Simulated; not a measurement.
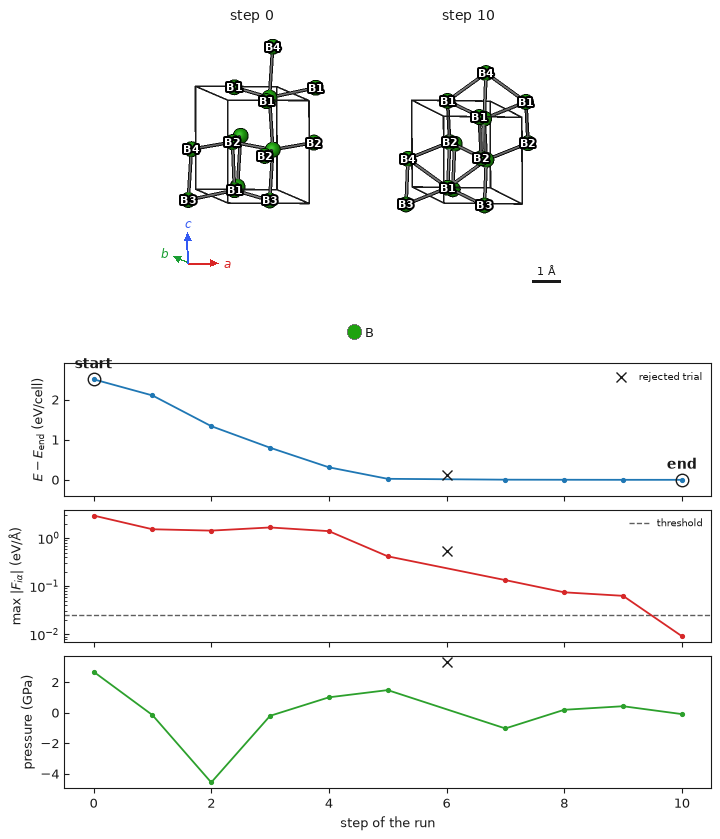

First and last geometry of a relaxation of a crystal of B (a generated structure, set up in P1) (coarse preliminary run), with the history of the run. A ball-and-stick model of the cell of the calculation, seen slightly off an axis.

All numbers below come from DFT PBE, scalar-relativistic, plane waves, PAW.

Input
```yaml
crystal:
  lattice:
    - [3.016196038, 0.0614535345, 0.0113961429]
    - [-1.454877697, 2.5880650034, 0.0055057534]
    - [0.0146486974, 0.0166294084, 3.8689432432]
  atoms:
    - { symbol: B, position: [0.3241767274, 0.6111665773, 0.0438881282] }
    - { symbol: B, position: [0.3256067066, 0.6758847435, 0.502575991] }
    - { symbol: B, position: [0.648357123, 0.3397477365, -0.018045155] }
    - { symbol: B, position: [0.701859443, 0.3732009427, 0.4715810359] }
basis:
  ecutwfc: 420
kpoints:
  mp_grid: { grid: [12, 12, 6] }
hamiltonian:
  xc: pbe
scf:
  occupations: { method: gaussian, width: 0.2 }
  lower_state_search: "off"
output:
  forces: true
  stress: true
  eigenvalues: true
relax:
  adjacent_minimum: "off"
  f_tol: 0.025
  max_steps: 60
  cell: { stress_tol: 0.25 }
```

Launched with:
```bash
dft run input.yaml --threads 1 --pin off --max-ram 2560MiB --backend cpu --events-out ev --progress --plain --runs-dir out
```

**What do the curves and the structures tell?**

The run was cut off at its time limit before the program reported convergence, but its last step already meets the force threshold: the largest component is 0.0092 eV/Å against 0.025 eV/Å. The pressure is within 0.09 GPa of its target. The largest move relative to the cell is that of B3, 0.43 Å along [−1 −3 −1]. Cell: a 3.017 → 2.911 Å (−3.5 %), b 2.969 → 3.150 Å (+6.1 %), c 3.869 → 3.250 Å (−16.0 %), α 89.8° → 87.8°, β 89.6° → 90.0°, γ 118.2° → 117.5°. Volume −13.5 %. Near-neighbour distances that change, for instance: B2–B3 2.553 → 1.701 Å, B1–B4 2.335 → 1.835 Å, B1–B4 (another image) 2.306 → 1.836 Å, B2–B3 (another image) 2.649 → 2.236 Å. New near contacts form, among them: B2–B3 (2.55 → 1.70 Å). Bond angles that change, for instance: B3–B4–B3 171.5° → 130.9°, B1–B3–B4 99.1° → 125.2°, B2–B4–B3 91.9° → 117.9°. The space group (tolerance 0.01 Å) goes from P1 (No. 1) to C2/m (No. 12). Over 9 accepted moves (10 points after the start) the energy falls by 2.507 eV per cell of the calculation. The largest force component goes from 2.9 to 0.0092 eV/Å. Pressure: 2.69 GPa at the start and −0.09 GPa at the end. The line search rejected the trial step at point 6 of the run, counted from 0.

```tsv
step	E − E(0), meV/atom	largest force component, eV/Å	pressure, GPa	volume, Å³/atom	note
0	0.00	2.9355	2.69	7.637	
1	-100.47	1.5251	-0.15	7.519	
2	-292.10	1.4286	-4.56	7.028	
3	-426.64	1.6612	-0.20	6.648	
4	-548.76	1.3927	1.01	6.532	
5	-620.55	0.4183	1.49	6.565	
6	-598.17	0.5379	3.34	6.569	rejected
7	-625.95	0.1341	-1.03	6.626	
8	-626.42	0.0749	0.20	6.597	
9	-626.79	0.0633	0.43	6.590	
10	-626.85	0.0092	-0.09	6.602
```

Time and hardware: the PBE cell relaxation behind this (4 atoms in its input) was stopped at its time limit after 6.2 min of wall time on one thread of Intel Xeon at 2.5 GHz (Skylake/Cascade Lake), with a peak memory of 0.5 GiB. The host was shared, so the time is rough. The program was a development build.
